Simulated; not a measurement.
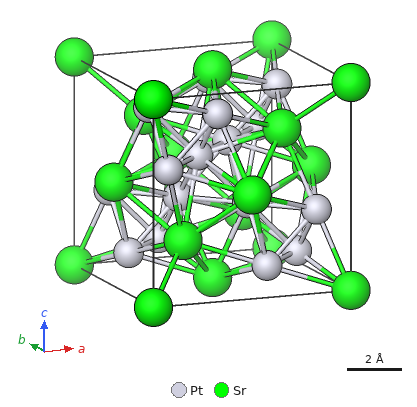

The image is a ball-and-stick drawing of a crystal, viewed slightly off an axis. The frame is the conventional unit cell; atoms at its boundary are shown with their periodic copies. Cell: a = 7.90 Å, b = 7.90 Å, c = 7.90 Å, α = 90.00°, β = 90.00°, γ = 90.00°.

The model is a generated cell, made by putting these elements into a known structure type (the compound may or may not exist in this form); its atoms and cell weren't optimised. It went into a calculation with the program.

Question: Characterise what is shown.

Answer: The formula is SrPt₂. It is face-centred cubic, space group Fd-3m (No. 227). The prototype is cubic Laves phase (C15, MgCu₂ type). Content of the cell: 8 Sr, 16 Pt (Z = 8). Pt is linked to six Pt and six Sr (about 2.8 Å to Pt, 3.3 Å to Sr). Sr is surrounded by twelve Pt and four Sr (about 3.3 Å to Pt, 3.4 Å to Sr). The bonds build a three-dimensional framework.

Run with DFT, PAW plane waves, PBEsol, spin-orbit and these settings: a cutoff energy of 420 eV, k-points about 0.17 Å⁻¹ apart, Fermi-Dirac smearing of 0.1 eV, no moments seeded, so the run stays non-magnetic, spinor wavefunctions.

Question: What does the calculation say: metal or gapped?

Answer: No gap: in this calculation bands cross the Fermi level.

Question: How are the electrons shared out in a Bader analysis?

Answer: Sr +1.32 e; Pt -0.66 e.

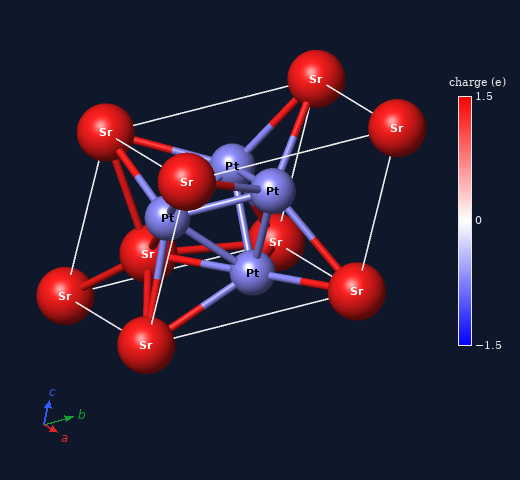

The atoms coloured by those charges. The run's cell of 6 atoms is drawn, so axes and origin can differ from the first picture.

Question: Are forces and stress small enough to call this relaxed?

Answer: No. All forces vanish to within 0.01 eV/Å. The pressure is -6.8 GPa, so the cell would contract.

Cost: the run behind this (6 atoms in its input) took 82 s (wall time) on 2 threads (processor not recorded). The program was a development build.
